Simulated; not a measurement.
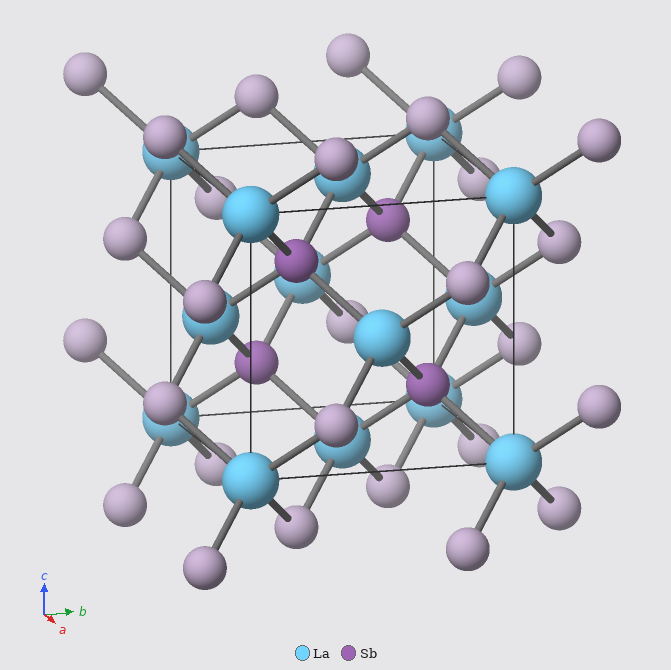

Crystal structure, ball-and-stick style, seen slightly off an axis. Thin lines show the drawn cell (a repeat of the simulation cell), with boundary atoms drawn in all their periodic places. Atoms of adjacent cells appear where they bond to atoms in the box, in fainter colours.

LaSb, a = 7.274 Å, b = 7.274 Å, c = 7.274 Å, α = 90.00°, β = 90.00°, γ = 89.65°. Strictly the space group is Imm2 (No. 44, within 0.01 Å). It is a distorted form of a face-centred cubic structure, space group F-43m (No. 216) within 0.25 Å: zinc blende (sphalerite type). Origin of the cell: a structure type filled with these elements by a generator (whether the compound takes this form wasn't checked). The cell was then strained or its atoms displaced on purpose. A calculation with the program used it as input.

This one geometry was computed with an electronic-structure code (DFT, plane waves, PAW) at three levels of theory: HSE06, PBE and r2SCAN. It was relaxed with r2SCAN and then strained.

How does the band gap change with the level of theory?

Answer. PBE: a gap of 1.31 eV, direct; r2SCAN: a gap of 1.54 eV, direct; HSE06: a gap of 1.84 eV, direct.

Collect the results in a table.

Answer.
| level | cutoff (eV) | k-mesh of the run's cell | gap (eV) | pressure (GPa) |
| --- | --- | --- | --- | --- |
| HSE06 | 420 | 4×4×4 | 1.84 | -0.1 |
| PBE | 420 | 6×6×6 | 1.31 | 0.1 |
| r2SCAN | 500 | 6×6×6 | 1.54 | 0.0 |

Gaps are taken on the k-mesh or band path of each run.

Wall time of the runs with 2 atoms in the input: PBE single point, 6.5 s; r2SCAN single point, 13 s; HSE06 single point, 1.8 min. They ran on 4 threads (processor not recorded). Launch command: `dft run input.yaml --threads 4 --pin off --max-ram 3686MiB --backend cpu --events-out ev --progress --plain --runs-dir out`. The times give a sense of scale, and aren't a controlled comparison. The program was a development build.
